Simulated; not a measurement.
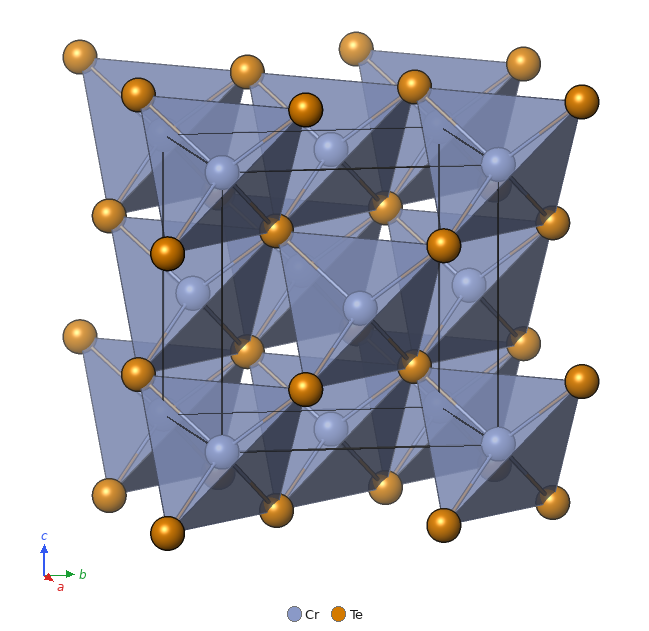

This polyhedral model is shown slightly off an axis. The conventional unit cell is outlined; an atom on or near a face, edge or corner is repeated at each equivalent position. Some neighbours outside the box are added. Cell: a = 6.02 Å, b = 6.02 Å, c = 6.02 Å, α = 90.00°, β = 90.00°, γ = 90.00°.

Shown is a generated cell, made by putting these elements into a known structure type (the compound may or may not exist in this form), as it stood before any relaxation. It was run through an electronic-structure code as a DFT input.

Question: Explain the picture.

Answer: The formula is CrTe. The symmetry is that of F-43m (No. 216), on a face-centred cubic lattice. In terms of structure types, this is zinc blende (sphalerite type). It has 8 atoms to the cell (4 Cr, 4 Te). The polyhedra are CrTe4 tetrahedra; they share corners. The coordination shell of Cr holds four Te in a tetrahedral arrangement at about 2.6 Å. Each Te atom is coordinated by four Cr in a tetrahedral arrangement at about 2.6 Å.

Electronic-structure method: DFT, PAW plane waves, PBE, spin-orbit. Parameters: plane waves up to 420 eV, k-points about 0.30 Å⁻¹ apart, Fermi-Dirac smearing of 0.1 eV, spinor wavefunctions.

Question: Which atoms carry magnetic moments in this run, and how do they order?

Answer: The state reached is ferromagnetic. Sizes: Cr 3.3 μB; net moment 8.0 μB in the run's cell of 4 atoms.

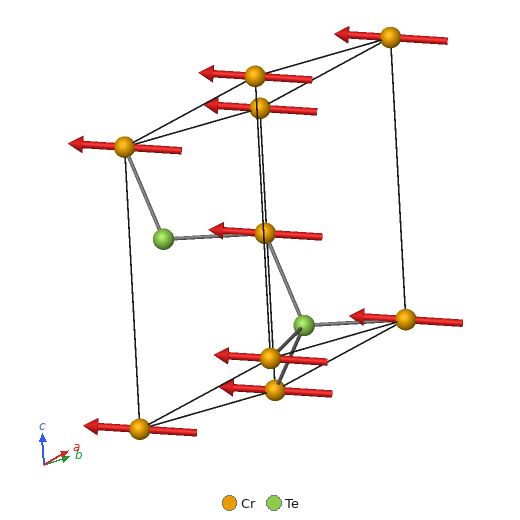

Site moments above 0.25 μB as arrows, small induced ones on non-metal atoms left out (red along the largest or up, blue against, purple across). The run's cell of 4 atoms is drawn in a reduced setting, so axes and origin can differ from the first picture.

Question: Is the electronic structure metallic or gapped?

Answer: No gap: in this calculation bands cross the Fermi level.

Question: How are the electrons shared out in a Bader analysis?

Answer: Cr +0.78 e; Te -0.78 e.

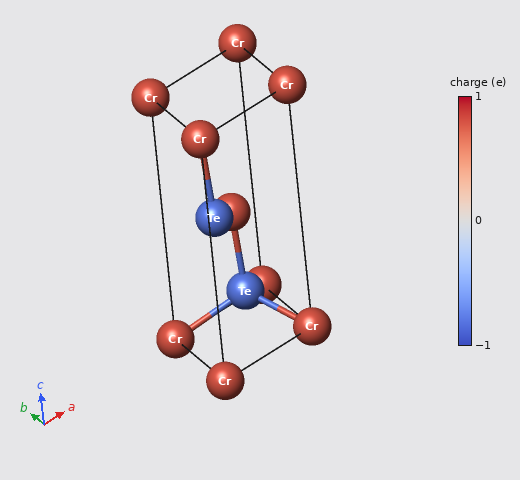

The atoms coloured by those charges. The run's cell of 4 atoms is drawn in a reduced setting, so axes and origin can differ from the first picture.

Question: Is this an equilibrium geometry for the method given?

Answer: No. All forces vanish to within 0.01 eV/Å. The pressure is 6.6 GPa, so the cell would expand.

Run time: the run behind this (4 atoms in its input) needed 3 min (wall time) on 2 threads (processor not recorded). The program was a development build.
